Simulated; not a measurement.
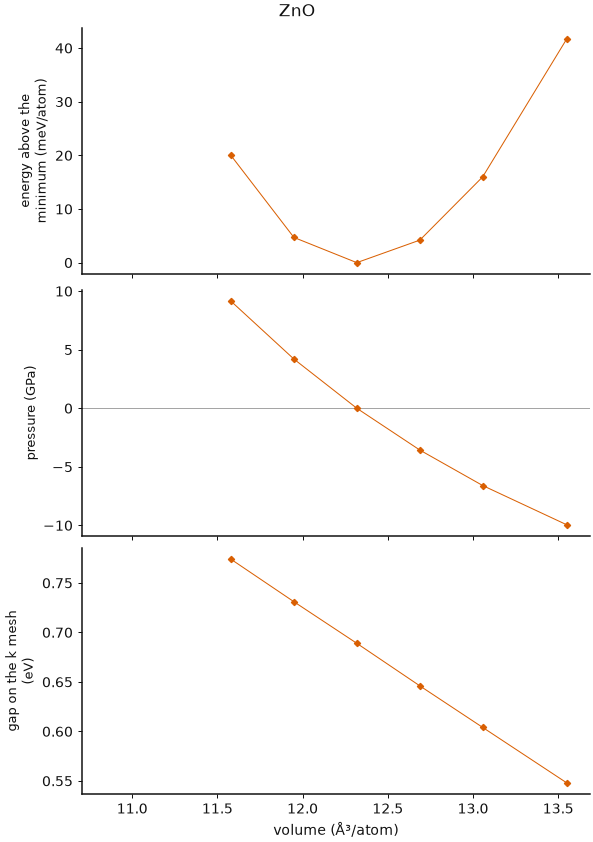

Plotted: energy above the minimum, pressure and gap on the k mesh against volume for ZnO, space group P6_3mc (No. 186) (cell built by us, not taken from a database).

The given structure:
```
CELL_PARAMETERS angstrom
3.27181 0.00000 0.00000
-1.63591 2.83347 0.00000
0.00000 0.00000 10.63000
ATOMIC_POSITIONS crystal
Zn 0.66667 0.33333 0.84410
Zn 0.33333 0.66667 0.34410
Zn 0.00000 0.00000 0.59431
Zn 0.00000 0.00000 0.09431
O 0.66667 0.33333 0.65592
O 0.33333 0.66667 0.15592
O 0.00000 0.00000 0.40568
O 0.00000 0.00000 0.90568
```

Calculation: third-order Birch-Murnaghan fit to density functional energies at scaled volumes of the given relaxed cell, shape and atoms relaxed at each volume (as far as symmetry leaves them free); energies count from the fitted minimum; plane waves with PAW datasets, Γ-centred k mesh. Level: PBE, no spin polarisation.

wave cutoff 420 eV; k mesh 12×12×4; occupations Gaussian; smearing width 0.02 eV.

The points at volume 10.840 Å³/atom and 11.210 Å³/atom are left out of the plot. What values does the calculation give there?

```
volume (Å³/atom)  energy above the minimum (meV/atom)  pressure (GPa)  gap on the k mesh (eV)
          10.840                                 89.9           21.88                   0.863
          11.210                                 47.6           14.98                   0.819
```

Wall times with 8 atoms in the input, where recorded: PBE cell relaxation, 5.2 s; PBE fixed-volume relaxation (7 runs), 4.6 to 6.5 s each. They ran on 4 threads of AMD EPYC 9R45 (Zen 5). Launch command: `dft run input.yaml --threads 4 --pin off --max-ram 8192MiB --backend cpu --events-out ev --progress --plain --runs-dir out`. Each time covers all that its run computed. The hosts were shared, and the program was a development build.
